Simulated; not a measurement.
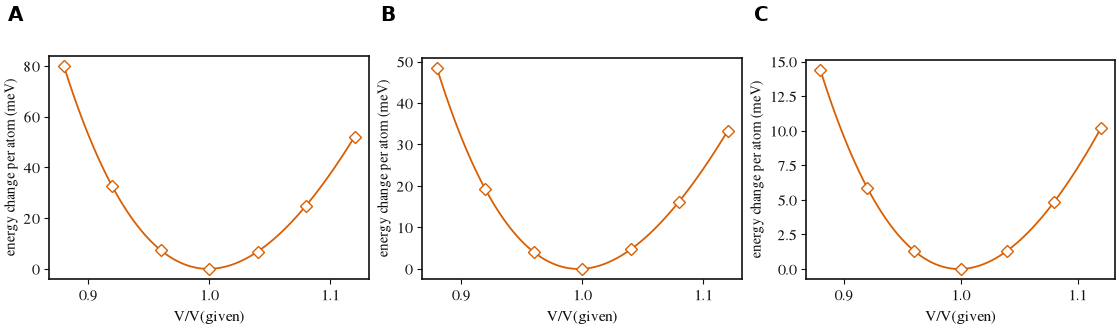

Each panel shows the energy change per atom against V/V(given) for one of these solids: Al, Pm-3m (No. 221), 21.7 Å³/atom; Bi, P6_3/mmc (No. 194), 34.3 Å³/atom; Na, P6_3/mmc (No. 194), 37.5 Å³/atom.

Method: plane-wave DFT, scalar-relativistic PAW made under PBE with cores redone for the functional, no dispersion; the given relaxed cell is scaled uniformly, energy at zero smearing counts from the unscaled cell, pressure at the given Fermi-Dirac smearing is positive in compression. Level: BLYP, no spin polarisation.

> Which panel belongs to which solid?

A is Bi (energy change per atom from 0.00 meV to 80.00 meV, V0 34.26 Å³/atom, B0 41.3 GPa); B is Al (energy change per atom from 0.00 meV to 48.47 meV, V0 21.61 Å³/atom, B0 40.8 GPa); C is Na (energy change per atom from 0.00 meV to 14.39 meV, V0 37.42 Å³/atom, B0 7.12 GPa).

Timing: 21 timed runs behind this (BLYP equation of state) took 0.55 to 1.8 s of wall time each (median 1.1 s), on 2 threads of Arm Neoverse V1 (where recorded). Some hosts were shared, so the times are rough. The program was a development build.
